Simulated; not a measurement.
FeSb (space group Fm-3m, No. 225). Coordinates: the input geometry of an electronic-structure calculation (not necessarily at equilibrium); the starting structure was generated, so it need not be a known form of this composition.

```
Fe Sb
1.0
     5.26626    0.00000    0.00000
     0.00000    5.26626    0.00000
     0.00000    0.00000    5.26626
Fe Sb
4 4
Direct
  0.50000 0.00000 0.00000
  0.50000 0.50000 0.50000
  0.00000 0.00000 0.50000
  0.00000 0.50000 0.00000
  0.00000 0.00000 0.00000
  0.00000 0.50000 0.50000
  0.50000 0.00000 0.50000
  0.50000 0.50000 0.00000
```

Bonds are taken as Fe–Sb below 3 Å. Simplification: prune 0- and 1-connected atoms, fold 2-connected ones into links.

What net does this leave?

The result is a uninodal 6-connected, three-periodic net: Fe and Sb are 6-connected nodes. It is the pcu net, known from NaCl, ReO3 and the B-X framework of perovskite. It is a single net, without interpenetration.

```tsv
node	links	point symbol	coordination sequence
Fe and Sb	6	4¹²·6³	6 18 38 66 102 146 198 258 326 402
```

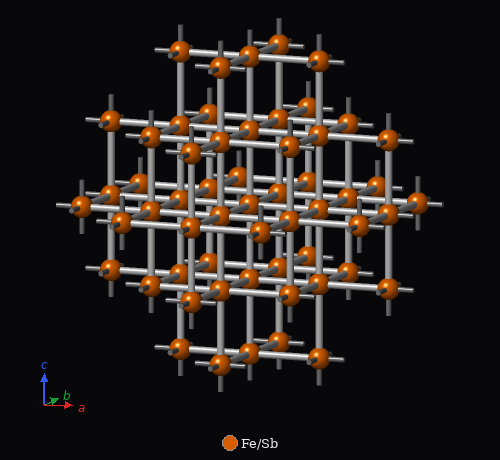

Nodes are coloured by topological kind. Short stubs are edges that leave the cut-out.

Cost: the calculation behind this (2 atoms in its input, 2 SCF iterations) took 7.9 s (wall time) on 4 threads (processor not recorded). The program was a development build.
